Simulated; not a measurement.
# Cr: what the fields show

Input

```
crystal:
  lattice:
    - [2.9606772018, 0.0, 0.0]
    - [0.0, 2.9606772018, 0.0]
    - [0.0, 0.0, 2.9622242386]
  atoms:
    - { symbol: Cr, position: [0.0, 0.0, 0.0], spin: 2.515 }
    - { symbol: Cr, position: [0.5, 0.5, 0.5], spin: -2.515 }
hamiltonian:
  xc: r2scan0
  pseudopotentials:
    kind: paw
    paw:
      Cr: "pseudopotentials/Cr.paw"
basis:
  ecutwfc: 500
  fft_grid_basis: typed
kpoints:
  mp_grid: { grid: [6, 6, 6], shift: [0, 0, 0] }
magnetization:
  spin_polarized: true
scf:
  occupations: { method: fermi_dirac, width: 0.1 }
output:
  write_density: true
  write_potential: true
  elf: true
  volumetric_format: npy
```

Launched as:

```sh
dft run input.yaml --threads 4 --pin off --max-ram 8192MiB --backend cpu --events-out ev --progress --plain --runs-dir out
```

Below, planes, directions and counts refer to the cell of the magnetic structure (a = 2.96 Å, b = 2.96 Å, c = 2.96 Å, α = 90.00°, β = 90.00°, γ = 90.00°).

Space group Im-3m (the run itself found P4/mmm); set up as Cr, fcc; a generated structure, not necessarily the stable one; spin-polarised.

Method: DFT, r2SCAN0, plane waves (500 eV) with PAW, scalar-relativistic.

Core electrons are frozen (PAW), and the valence fields are smoothed inside the atomic spheres.

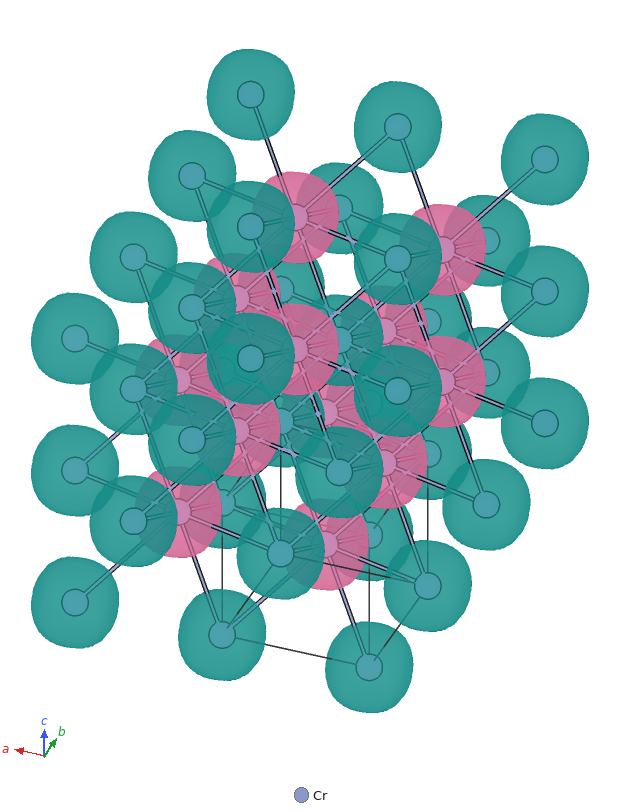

Figure 1. Isosurfaces of the spin density (up minus down) at +0.3 (teal) and −0.3 e/Å³ (pink), seen at an oblique angle. Sticks mark near contacts.

Question: Where is the spin, and how is it ordered?

Answer: The largest spin moments sit on Cr: +3.1 μB and −3.1 μB in one cell of 2 atoms: antiferromagnetic in this solution, which needn't be the ground state, with every nearest magnetic neighbour opposed. The cell of the calculation (2 atoms) carries 0.0 μB of net spin moment.

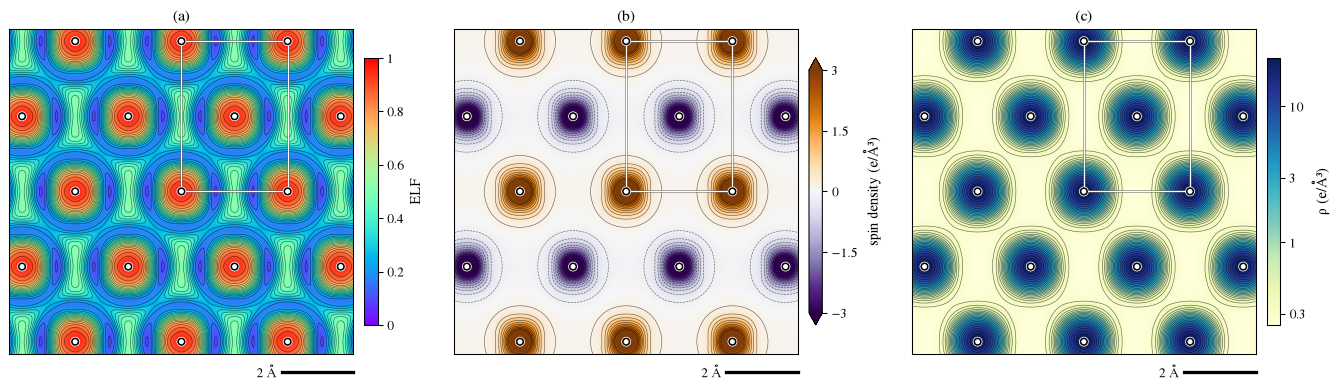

Figure 2. (a) ELF; (b) spin density (up minus down); (c) valence charge density (pseudo) on the (011̄) plane of the cell of the magnetic structure. Circles mark the nuclei in the plane (Cr).

Question: Read the bonding off the picture.

Answer: Atoms in the plane: Cr. Cr–Cr (2.56 Å): ρ at the midpoint is about 0.3 e/Å³; the ELF is about 0.25 at the midpoint; no localised pair shows between them. Between the atoms the lowest density in this plane is 0.25 e/Å³. The features right at Cr lie inside the PAW spheres, where the map follows smoothed inner orbitals and isn't to be read closely.

The run behind this (2 atoms in its input) took 12 s of wall time on 4 threads of Intel Xeon 6975P-C (Granite Rapids), with a peak memory of 1.2 GiB. The host was shared, and the program was a development build.
